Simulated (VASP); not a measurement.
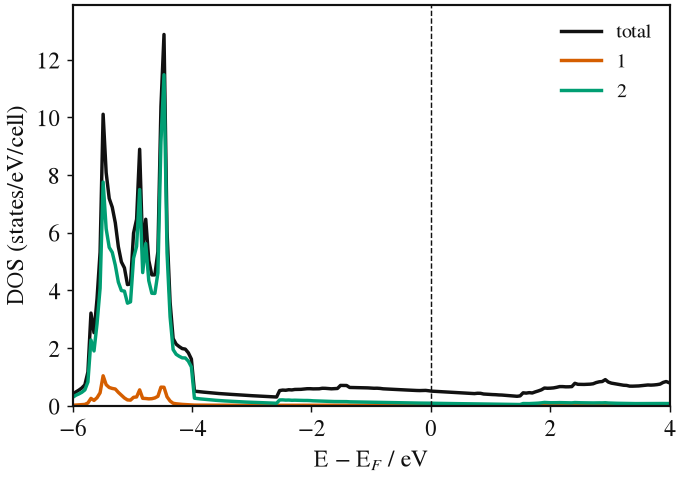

Density of states. Energies are counted from the Fermi level. The partial curves are projected inside the PAW spheres; the rest of the total lies in parts that aren't drawn and between the spheres.

System: CsCl-type AgZn, space group Pm-3m (No. 221), 2 atoms in the cell; cubic a = 3.159 Å.

Method: PBE, VASP PAW PBE potentials, release 64 (Ag, Zn), no spin polarisation, no spin-orbit coupling, 11×11×11 k mesh in the self-consistent step, 520 eV cutoff, Fermi-Dirac smearing of 0.052 eV (VASP 6.6.1).

Question: The numbered curves are projections. Which is which? The candidates: Ag d, Zn d.

Answer: 1 is Zn d; 2 is Ag d.

Question: Metal or insulator, and how many states lie at the Fermi level?

Answer: It is a metal. The density of states at the Fermi level is about 0.51 per eV and cell (mean within 0.25 eV), or 0.26 per atom.

The density of states was taken on a 17×17×17 mesh with the tetrahedron method. The cell was built by a generator and needn't be a form met in nature. The cell was built from a pattern and not relaxed, so its bond lengths can be off.

The VASP run behind this (2 atoms in its input) took 29 s (wall time) on one MPI rank of Intel Xeon Platinum 8488C (Sapphire Rapids). Launch command: `mpirun -np 1 vasp_std > vasp.out`. The host was shared with other jobs.
